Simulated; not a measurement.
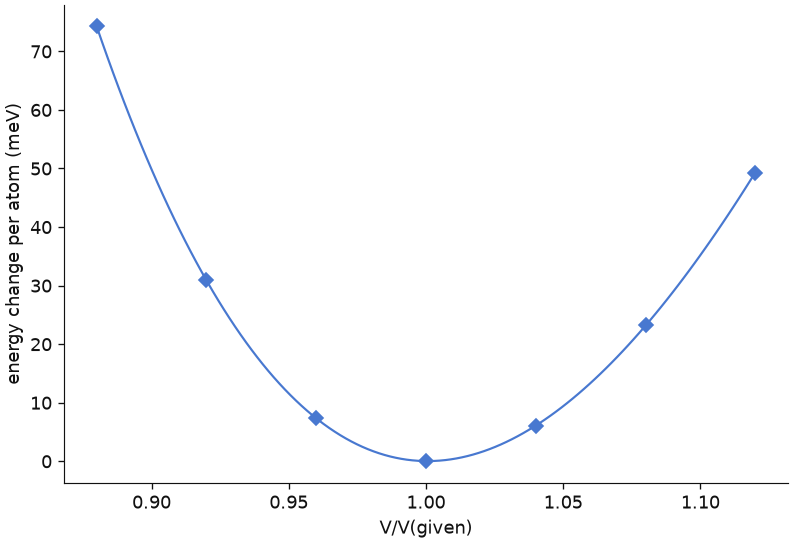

Plotted: energy change per atom against V/V(given) for Sb, space group Fd-3m (No. 227).

Structure:
```
CELL_PARAMETERS angstrom
0.00000 3.49847 3.49847
3.49847 0.00000 3.49847
3.49847 3.49847 0.00000
ATOMIC_POSITIONS crystal
Sb 0.12500 0.12500 0.12500
Sb 0.87500 0.87500 0.87500
```

How it was computed, with an electronic-structure code: plane-wave DFT, scalar-relativistic PAW made under PBE with cores redone for the functional, no dispersion; the given relaxed cell is scaled uniformly, energy at zero smearing counts from the unscaled cell, pressure at the given Fermi-Dirac smearing is positive in compression. Level: PBE, no spin polarisation.

wave cutoff 420 eV; smearing width 0.1 eV; k mesh 9×9×9.

V(given) is 42.82 Å³/atom.

From this curve and the settings, what does the calculation give for the pressure at the same points?

The pressure falls from 5.05 GPa at V/V(given) 0.88 to −2.84 GPa at 1.12, and changes sign near 1.00.

```tsv
V/V(given)	pressure (GPa)
0.88	5.05
0.92	3.00
0.96	1.33
1.00	-0.05
1.04	-1.17
1.08	-2.09
1.12	-2.84
```

Cost: 7 timed runs behind this (PBE equation of state; inputs of 2 atoms) needed 3.9 to 5.4 s of wall time each (median 4.7 s), on one thread of Intel Xeon Platinum 8259CL (Skylake/Cascade Lake). The hosts were shared, and the program was a development build.
